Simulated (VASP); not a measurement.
RbCl (2 atoms in the cell), run with VASP.

INCAR
```
ENCUT = 520.000000
SIGMA = 0.010000
EDIFF = 1.00e-07
ALGO = Normal
METAGGA = R2SCAN
PREC = Accurate
IBRION = -1
ISIF = 2
ISMEAR = 0
NBANDS = 15
NSW = 0
LASPH = .TRUE.
LCHARG = .FALSE.
LWAVE = .FALSE.
LREAL = .FALSE.
NELM = 78
NELECT = 13
```

KPOINTS
```
KPOINTS created by Atomic Simulation Environment
0
Gamma
6 6 6
0 0 0
```

POSCAR
```
Rb Cl
 1.0000000000000000
    -0.0000000000000000    3.3058128185602906    3.3058128185602906
     3.3058128185602906   -0.0000000000000000    3.3058128185602906
     3.3058128185602906    3.3058128185602906   -0.0000000000000000
 Rb  Cl
   1   1
Cartesian
  0.0000000000000000  0.0000000000000000 -0.0000000000000000
  3.3058128185602906  3.3058128185602906  3.3058128185602906
```

### What does the convergence history look like?

Converged, in 18 steps. The energy change falls unevenly and jumps up by a factor of two or more twice on the way down, most sharply at step 6 (by about 4 orders of magnitude). The jump at step 6 comes where the charge density, held fixed for the first 5 steps, starts to be updated. The input holds a fault (wrong number of electrons). The SCF closed all the same, which doesn't make the results meaningful for the real system.

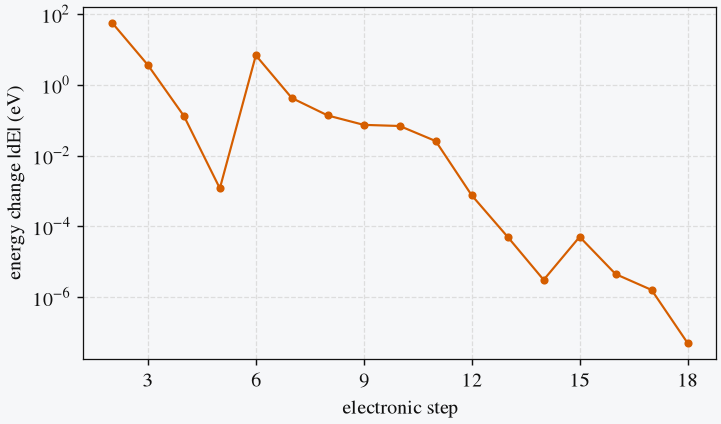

Electronic steps of a calculation: energy change |dE|.

Timing: the VASP run behind this (2 atoms in its input) needed 68 s of wall time on one MPI rank of Intel Xeon Platinum 8488C. Launch command: `mpirun -np 1 vasp_std`. The host was shared with other jobs, which can slow a run.
